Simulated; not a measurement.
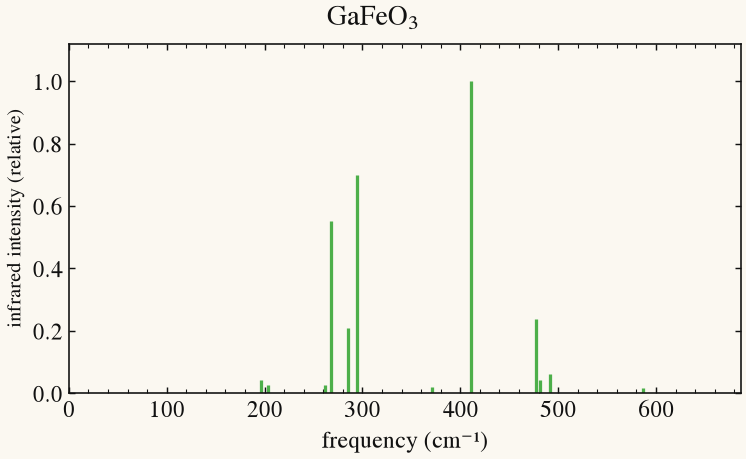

Method: infrared-active and silent optical phonons at the zone centre of an insulator with atoms at rest in the given cell, intensity summed over the level, zero macroscopic field, imaginary frequencies are negative; PAW. Level: PBE, collinear spin. The state reached is antiferromagnetic.

- wave cutoff: 420 eV
- k mesh: 6×6×6
- occupations: Gaussian
- smearing width: 0.02 eV
- pressure: 0 GPa

Structure:
```yaml
crystal:
  lattice:
    - [2.53423, 1.46314, 4.56322]
    - [-2.53423, 1.46314, 4.56322]
    - [0.00000, -2.92627, 4.56322]
  atoms:
    - { symbol: Ga, position: [0.14531, 0.14531, 0.14531] }
    - { symbol: Ga, position: [0.64531, 0.64531, 0.64531] }
    - { symbol: Fe, position: [0.35650, 0.35650, 0.35650] }
    - { symbol: Fe, position: [0.85650, 0.85650, 0.85650] }
    - { symbol: O, position: [0.55252, 0.94462, 0.25115] }
    - { symbol: O, position: [0.44462, 0.05252, 0.75114] }
    - { symbol: O, position: [0.94462, 0.25115, 0.55252] }
    - { symbol: O, position: [0.25115, 0.55252, 0.94462] }
    - { symbol: O, position: [0.05252, 0.75114, 0.44462] }
    - { symbol: O, position: [0.75114, 0.44462, 0.05252] }
```

Infrared spectrum of the zone-centre phonons for GaFeO₃, space group R3c (No. 161) (cell built by us, not taken from a database). The spectrum is scaled to its strongest line. These are zero-field (TO) frequencies; inactive modes don't show.

The strongest infrared line is at 411.1 cm⁻¹, followed by 294.6 (70 % of it), 268.3 (55 % of it) and 477.3 (24 % of it).

Time and hardware: the PBE phonon run behind this took 13 min of wall time on 4 threads of Intel Xeon at 2.6 GHz (Ice Lake), with a peak memory of 4.5 GiB. Command: `dft run input.yaml --threads 4 --pin off --max-ram 8192MiB --backend cpu --events-out ev --progress --plain --runs-dir out`. The host was shared, so the time is rough. The program was a development build.
